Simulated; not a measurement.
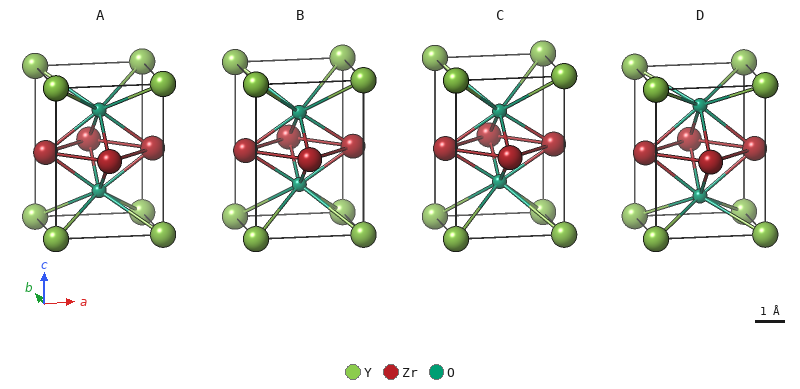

4 geometries from one relaxation of crystalline YZr2O2 (a generated structure, set up in P4/mmm) (coarse preliminary run), in shuffled order. The picture is a ball-and-stick view of the cell of the calculation, seen slightly off an axis.

Theory: DFT PBE, scalar-relativistic, plane waves, PAW. (plane-wave cutoff 420 eV; k-point mesh 4 × 4 × 4; occupations gaussian; smearing width 0.1 eV; no spin polarisation; cell and atoms relaxed; force threshold 0.04 eV/Å; at most 70 steps)

Order the frames from highest to lowest energy.

Answer. D, A, B, C. They are steps 0, 1, 3, 9, at +340 meV per atom, +88.5 meV per atom, +8.2 meV per atom relative to the last. The largest moves relative to the cell, 0.46 Å, are those of O atoms. Zr and Y stay in place. The drawn cell changes as follows: a = b 3.931 → 3.891 Å (−1.0 %), c 5.397 → 5.726 Å (+6.1 %); the volume changes by +3.9 %. Some distances before and after: O–Zr 2.556 → 2.324 Å, O–Y 2.976 → 3.178 Å, Y–Zr 3.338 → 3.461 Å, Zr–Zr 2.779 → 2.751 Å. The space group stays P4/mmm (No. 123). Over 7 accepted moves (9 points after the start) the energy falls by 340 meV per atom. The largest force component goes from 4.2 to 0.0003 eV/Å. Pressure: −4.49 GPa at the start and 0.04 GPa at the end. The SCF was repeated twice at an unchanged geometry on a basis and grid sized afresh for the cell, which shifted the energy by 2.5 meV per atom at most.

Limits of the set-up: the k-point mesh may be coarse for a cell with partly filled bands.

The PBE cell relaxation behind this (5 atoms in its input) took 46 s of wall time on one thread of Intel Xeon at 2.7 GHz, with a peak memory of 0.41 GiB. Command: `dft run input.yaml --threads 1 --pin off --max-ram 2560MiB --backend cpu --events-out ev --progress --plain --runs-dir out`. The host was shared, so the time is rough. The program was a development build.
